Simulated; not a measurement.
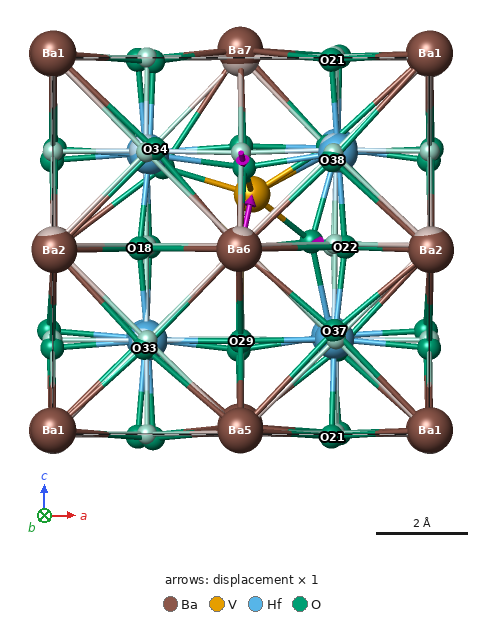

A relaxation of a defect cell of composition Ba$_{7}$VHf$_{8}$O$_{24}$ (cell charge +1). The starting structure is drawn faded, the final one solid; purple arrows show the displacements, at their true length.

Style: ball-and-stick. Shown: the cell of the calculation (origin shifted), along the b axis.

The calculation used an electronic-structure code, DFT, PBEsol, PAW, plane waves. Set-up: plane-wave cutoff 420 eV; k-point mesh 1 × 1 × 1; mesh shifted by (0.25, 0.25, 0.25); collinear spin; atoms relaxed in a fixed cell; force threshold 0.03 eV/Å; at most 80 steps.

What happened in the run?

Answer. The atom that moves furthest is the V atom (1.19 Å roughly along [1 1 3]). Largest moves by element: V 1.19 Å, O 0.71 Å, Ba 0.17 Å, Hf 0.17 Å. The cell stays as it was. Some distances before and after: O–V 2.957 → 4.064 Å, O–V 2.903 → 3.924 Å, O–V 2.942 → 1.992 Å, Ba–V 4.165 → 3.216 Å. New near contacts form: Hf–V (3.63 → 2.85 Å). Bond angles that change, for instance: Hf–O–Hf 175.6° → 142.0°, Ba–O–Ba 178.2° → 151.6°, Hf–O–Hf 176.9° → 155.7°. After 14 accepted moves (15 points after the start) the energy has fallen by 4.451 eV per cell of the calculation. Largest force component: 1 eV/Å at the start, 0.013 eV/Å at the end. 1 step only repeated the SCF at the same geometry.

Limits of the set-up: the periodic images lie only 8.3 Å apart, so the values are limited by the cell's size; the cell is charged, on a uniform background, and energies carry no finite-size correction.

A run of the PBEsol relaxation behind this (40 atoms in its input) took 19 s of wall time on one NVIDIA GB200 GPU, with 8 threads of Arm Neoverse V2. Command: `dft run in.yaml --threads 8 --pin off --max-ram 118750MiB --runs-dir r --events-out ev --progress --plain --backend cuda --devices 0, --max-vram 170GiB`. The host was shared, so the time is rough. The program was a development build.
